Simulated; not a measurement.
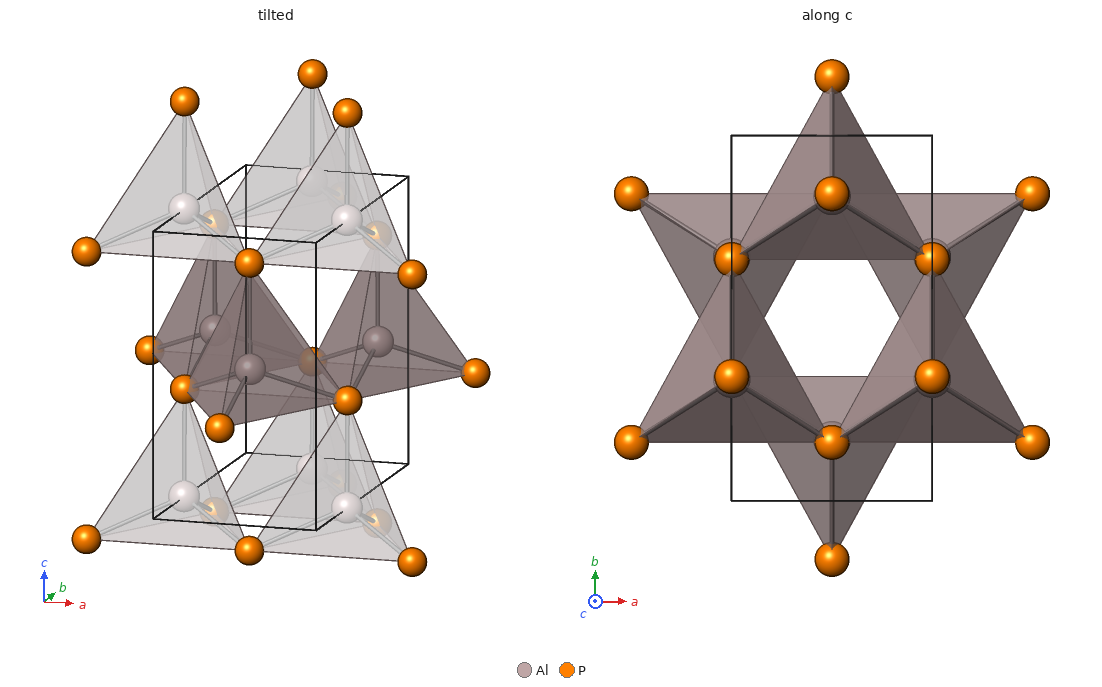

Structure drawing (polyhedral), viewed slightly off an axis and along the c axis. One conventional unit cell is outlined, and atoms on its boundary appear in each equivalent place. Some atoms of the next cells are drawn as well.

AlP, space group Cmc2_1 (No. 36), a = 3.674 Å, b = 6.697 Å, c = 6.352 Å, α = 90.00°, β = 90.00°, γ = 90.00°. Starting structure: a structure type filled with these elements by a generator (whether the compound takes this form wasn't checked). The cell was then strained or its atoms displaced on purpose. It was run through an electronic-structure code as a DFT input.

This one geometry was computed with an electronic-structure code (DFT, plane waves, PAW) at three levels of theory: HSE06, r2SCAN and PBE. It was relaxed with r2SCAN and then strained.

> How does the band gap change with the level of theory?

PBE: a gap of 1.57 eV, indirect; r2SCAN: a gap of 1.91 eV, indirect; HSE06: a gap of 2.28 eV, indirect.

> Collect the results in a table.

| level | cutoff (eV) | k-mesh of the run's cell | gap (eV) | pressure (GPa) |
| --- | --- | --- | --- | --- |
| HSE06 | 420 | 6×6×4 | 2.28 | 4.8 |
| r2SCAN | 500 | 12×12×4 | 1.91 | 5.0 |
| PBE | 420 | 12×12×4 | 1.57 | 6.2 |

Gaps are taken on the k-mesh or band path of each run.

Wall time of the runs with 4 atoms in the input: PBE single point, 4.9 s; r2SCAN single point, 11 s; HSE06 single point, 54 s. They ran on 4 threads (processor not recorded). Each time covers all that its run computed. The program was a development build.
